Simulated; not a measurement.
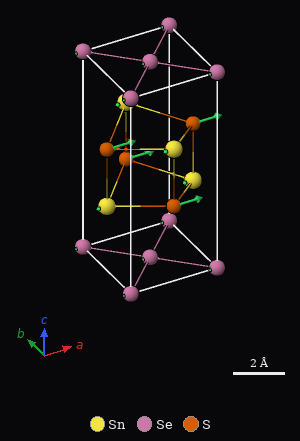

Phonons of solid SnSeS (a generated structure), space group P4/nmm (No. 129), at the zone centre. The optical levels lie at 20i, 13 (×2), 29 (×2), 49, 83, 89 (×2), 105 (×2), 148, 173 (×2), 192 cm⁻¹. One mode is drawn. The green arrows are the displacements of the atoms (eigenvector over the root of the mass), of arbitrary overall length and sign. Style: ball-and-stick. Shown: the cell of the calculation, from a free direction.

Level of theory: DFT PBE, scalar-relativistic, plane waves, PAW. Settings: plane-wave cutoff 420 eV; k-point mesh 10 × 10 × 4; occupations fermi dirac; smearing width 0.15 eV; no spin polarisation.

The frequencies depend somewhat on the k-mesh and the smearing.

> To which level does it belong?

The level at 89 cm⁻¹. This is the E_u mode (doubly degenerate; one member of the set is drawn), optical level 6 of 10, counted from below (1 lower level is imaginary, so the structure is unstable), infrared-active by symmetry. The S sublattice moves against the Sn and Se sublattices, along a; the kinetic energy is shared as S 85 %, Sn 12 %, Se 3 %. The crystal is a metal, so free carriers screen the infrared response.

Timing: the PBE phonon run behind this took 13 min of wall time on one thread of Intel Xeon 6975P-C (Granite Rapids), with a peak memory of 1.7 GiB. Launch command: `dft run input.yaml --threads 1 --pin off --max-ram 2560MiB --backend cpu --events-out ev --progress --plain --runs-dir out`. The host was shared, and the program was a development build.
